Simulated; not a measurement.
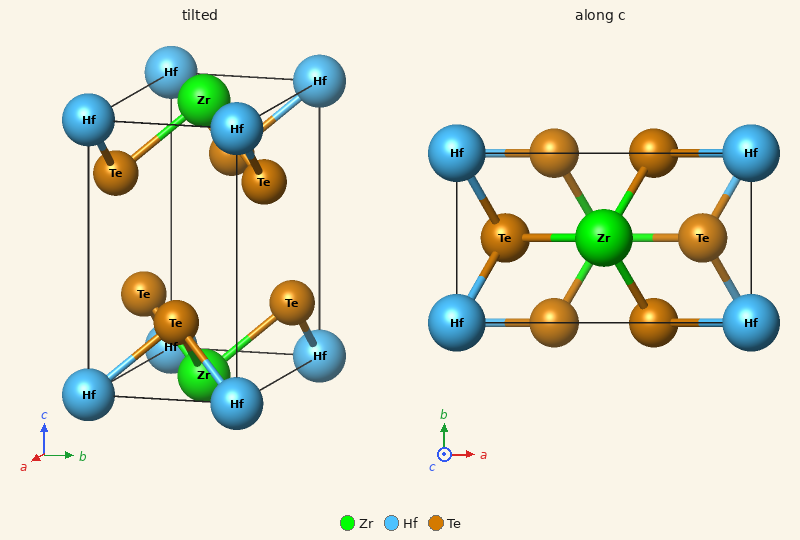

Drawn in the ball-and-stick manner and seen slightly off an axis and along the c axis. Thin lines show the conventional unit cell, with boundary atoms drawn in all their periodic places. Cell: a = 6.90 Å, b = 3.97 Å, c = 7.13 Å, α = 90.00°, β = 90.00°, γ = 90.00°.

Starting structure: a structure type filled with these elements by a generator (whether the compound takes this form wasn't checked). Earlier steps of the study, as a rule a relaxation of our own, may have changed the cell and positions, so they can lie some per cent off the listed ones. It was run through an electronic-structure code as a DFT input.

**Notes on the structure:**

Composition: HfZrTe4. Space group P2/m (No. 10), lattice primitive monoclinic. In the cell are 1 Hf, 1 Zr, 4 Te, which makes 1 formula unit. Each Zr has six Te in an octahedral arrangement at about 2.9 Å. Around each Hf lie six Te in an octahedral arrangement at about 2.9 Å. Te takes two kinds of site: 2n with two Hf and one Zr in a trigonal pyramidal arrangement (about 2.9 Å to Hf, 2.9 Å to Zr); 2m with two Zr and one Hf in a trigonal pyramidal arrangement (about 2.9 Å to Zr, 2.9 Å to Hf). The bonds build HfZrTe4 layers parallel to (001).

Computational set-up: DFT r2SCAN, scalar-relativistic, plane waves, PAW, 500 eV cutoff, k-points on a 6×10×6 grid, Gaussian smearing of 0.1 eV, no spin polarisation.

**Classify it as metallic or gapped, with the value.**

A metal: bands cross the Fermi level.

**Predict the Bader charges.**

Hf +1.82 e; Zr +1.78 e; Te -0.90 e.

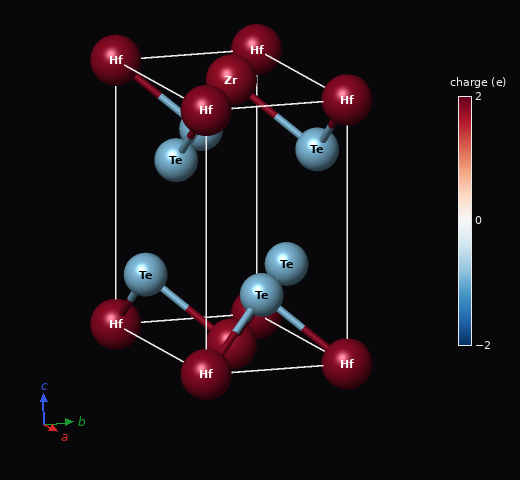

The atoms coloured by those charges. The run's cell of 6 atoms is drawn.

**Are forces and stress small enough to call this relaxed?**

No. The largest force is 0.18 eV/Å, on Te. The pressure is -0.2 GPa. The stress isn't hydrostatic: its largest component is 1.2 GPa in size.

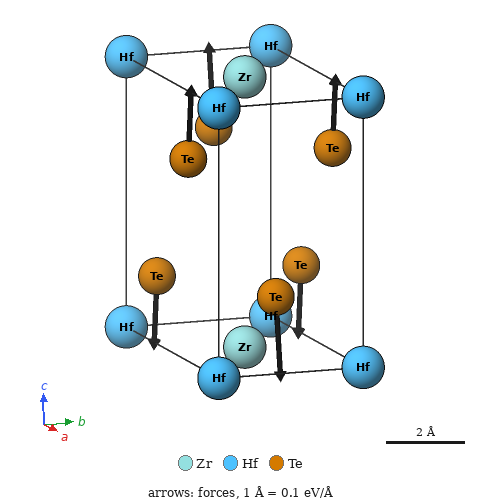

The forces as arrows. The run's cell of 6 atoms is drawn.

Time and hardware: the r2SCAN single point behind this (6 atoms in its input) needed 2.5 min on 4 threads of Arm Neoverse V2, with a peak memory of 2.8 GiB. Command: `dft run input.yaml --threads 4 --pin off --max-ram 8192MiB --backend cpu --events-out ev --progress --plain --runs-dir out`. The host was shared, and the program was a development build.
